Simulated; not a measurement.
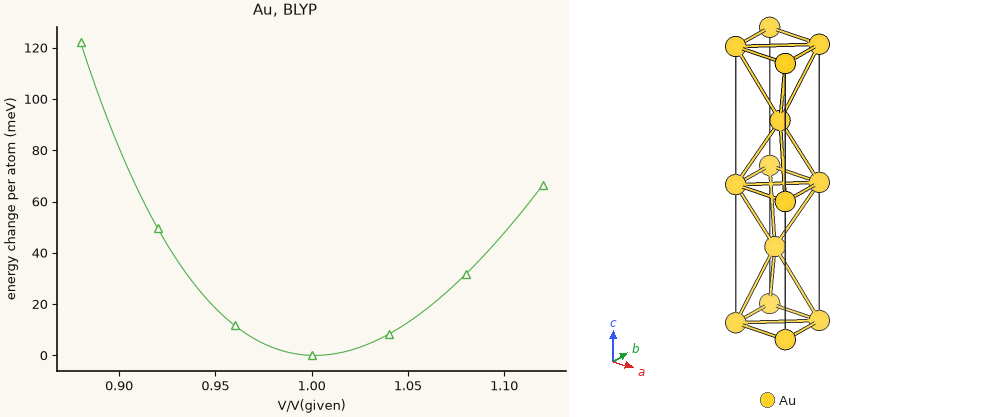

The figure shows the energy change per atom against V/V(given) for Au, space group P6_3/mmc (No. 194). The conventional cell is drawn beside the plot.

Cell as given: a = 2.982 Å, b = 2.982 Å, c = 10.117 Å, α = 90.00°, β = 90.00°, γ = 120.00°; 4 atoms.

How it was computed, with an electronic-structure code: plane-wave DFT, scalar-relativistic PAW made under PBE with cores redone for the functional, no dispersion; the given relaxed cell is scaled uniformly, energy at zero smearing counts from the unscaled cell, pressure at the given Fermi-Dirac smearing is positive in compression. Level: BLYP, no spin polarisation.

wave cutoff 420 eV; smearing width 0.1 eV; k mesh 14×14×4.

V(given) is 19.48 Å³/atom.

Question: What equilibrium volume and bulk modulus follow from the curve?

Answer: A third-order Birch–Murnaghan fit gives V0 = 19.51 Å³/atom, B0 = 101 GPa and B′ = 5.9.

The computed values:

```json
{"V/V(given)": "0.88", "energy change per atom (meV)": "122"}
{"V/V(given)": "0.92", "energy change per atom (meV)": "50"}
{"V/V(given)": "0.96", "energy change per atom (meV)": "12"}
{"V/V(given)": "1.00", "energy change per atom (meV)": "0"}
{"V/V(given)": "1.04", "energy change per atom (meV)": "8"}
{"V/V(given)": "1.08", "energy change per atom (meV)": "32"}
{"V/V(given)": "1.12", "energy change per atom (meV)": "66"}
```

Timing: 7 timed runs behind this (BLYP equation of state; inputs of 4 atoms) took 3.8 to 6.8 s of wall time each (median 4.4 s), on 2 threads of Arm Neoverse V2. Launch command: `dft run input.yaml --threads 2 --pin off --max-ram 5120MiB --backend cpu --events-out ev --progress --plain --runs-dir out`. The hosts were shared with other jobs. The program was a development build.
